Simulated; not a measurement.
**EuGa4: density, localisation and related maps**

Input file:

```
crystal:
  lattice:
    - [-2.195, 2.195, 5.335]
    - [2.195, -2.195, 5.335]
    - [2.195, 2.195, -5.335]
  atoms:
    - { symbol: Eu, position: [0.0, 0.0, 0.0], spin: 7.0 }
    - { symbol: Ga, position: [0.75, 0.25, 0.5] }
    - { symbol: Ga, position: [0.25, 0.75, 0.5] }
    - { symbol: Ga, position: [0.383, 0.383, 0.0] }
    - { symbol: Ga, position: [0.617, 0.617, 0.0] }
magnetization:
  spin_polarized: true
scf:
  occupations: { method: gaussian, width: 0.05 }
output:
  forces: true
  stress: true
  eigenvalues: true
  populations: true
  write_density: true
  write_potential: true
  elf: true
  volumetric_format: npy
kpoints:
  mp_grid: { grid: [14, 14, 14] }
hamiltonian:
  xc: pbe
relax:
  f_tol: 0.005
  max_steps: 60
  cell: { stress_tol: 0.03 }
```

Command:

```sh
dft run input.yaml --threads 4 --pin off --max-ram 8192MiB --backend cpu --events-out ev --progress --plain --runs-dir out
```

Below, planes, directions and counts refer to the conventional cell (a = 4.43 Å, b = 4.43 Å, c = 10.64 Å, α = 90.00°, β = 90.00°, γ = 90.00°).

The fields are those of the relaxed geometry.

Space group I4/mmm; a generated structure, not necessarily the stable one; no Hubbard U on the f states and no spin–orbit coupling; spin-polarised.

Method: DFT PBE, scalar-relativistic, plane waves, PAW.

The density is the valence pseudo-density of a PAW calculation; it isn't the true density close to the nuclei.

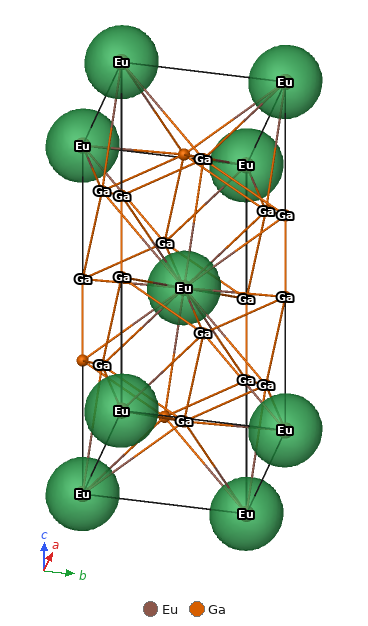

Figure 1. Isosurface of the magnetisation density (up minus down) at +0.15 e/Å³ (green), seen at an oblique angle. Sticks mark near contacts.

Where is the spin, and how is it ordered?

Answer. The largest spin moments sit on Eu: +6.8 μB (×2) in one cell of 10 atoms: parallel main moments, as the calculation's own cell holds one site of this kind. The cell of the calculation (5 atoms) carries 6.9 μB of net spin moment.

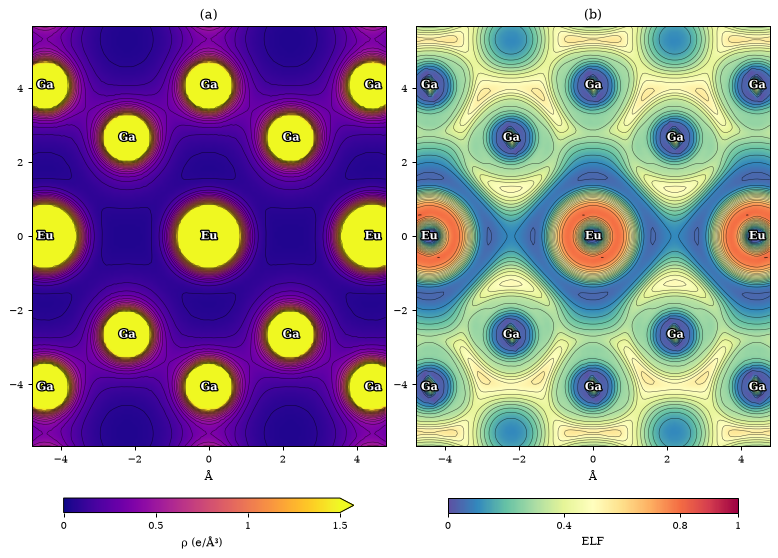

Figure 2. (a) valence pseudo-density; (b) electron localisation function on the (100) plane of the conventional cell.

Describe what can be read from this map.

Answer. The plane passes through Eu and Ga nuclei.
Ga–Ga (2.63 Å): ρ is about 0.3 e/Å³ halfway; the ELF reaches about 0.50 near the midpoint.
Eu–Ga (3.46 Å): ρ at the midpoint is about 0.09 e/Å³; the ELF is about 0.15 at the midpoint: no localised pair shows between them.
Between the atoms the lowest density in this plane is 0.05 e/Å³.
The features right at Eu and Ga lie inside the PAW spheres, where the map follows smoothed inner orbitals and isn't to be read closely.

Does the calculation give a band gap?

Answer. It is gapless in this calculation (a metal or semimetal).

Timing: the PBE cell relaxation behind this (5 atoms in its input) took 3.1 min on 4 threads of Arm Neoverse V2, with a peak memory of 1.7 GiB. The host was shared with other jobs. The program was a development build.
